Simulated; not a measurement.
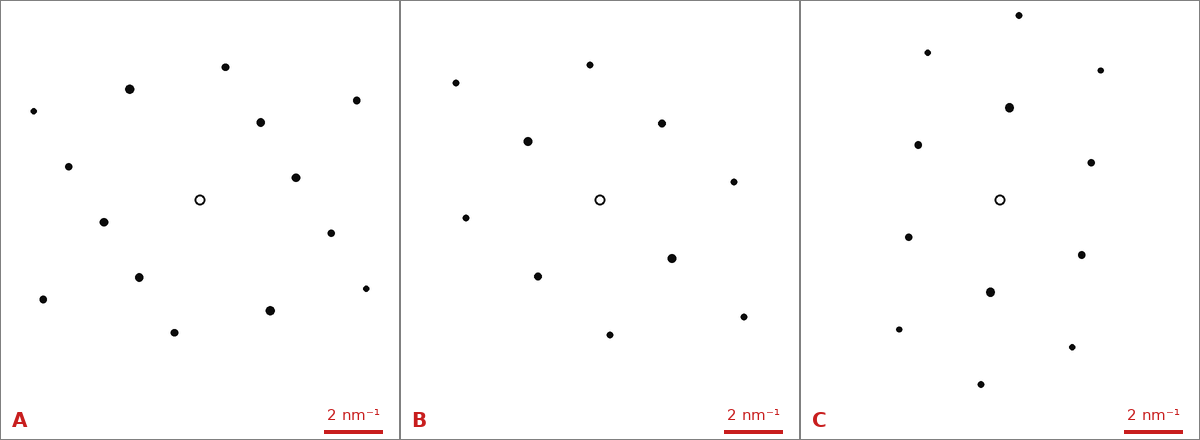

The patterns are kinematic simulations for 120 kV electrons (no multiple scattering; isotropic B = 0.5 Å²).

All three come from Pb, space group I4_1/amd (No. 141), a = 6.16 Å, c = 3.29 Å. Structure: the geometry relaxed with DFT PBEsol, scalar-relativistic, plane waves, PAW; the starting structure was generated, so it need not be a known form of this composition.

```cif
data_structure
_symmetry_space_group_name_H-M 'I4_1/amd:1'
_symmetry_Int_Tables_number 141
_cell_length_a 6.1582
_cell_length_b 6.1582
_cell_length_c 3.2885
_cell_angle_alpha 90.000
_cell_angle_beta 90.000
_cell_angle_gamma 90.000
_cell_volume 124.71
loop_
_atom_site_label
_atom_site_type_symbol
_atom_site_symmetry_multiplicity
_atom_site_Wyckoff_symbol
_atom_site_fract_x
_atom_site_fract_y
_atom_site_fract_z
_atom_site_occupancy
Pb1 Pb 4 a 0.00000 0.00000 0.00000 1
```

> Assign the zone axes [100], [101], [111] to A, B and C.

A is [111]: centred rectangular net of 1 -1 0 (itself extinct) at d = 4.35 Å and 1 0 -1 at d = 2.90 Å, at 70.5°. B is [101]: rectangular net of 0 2 0 at d = 3.08 Å and 1 0 -1 at d = 2.90 Å, at 90.0°. C is [100]: centred rectangular net of 0 2 0 at d = 3.08 Å and 0 1 1 at d = 2.90 Å, at 61.9°.

Timing: the PBEsol cell relaxation behind this (2 atoms in its input) took 1.7 min on one thread (processor not recorded). The program was a development build.
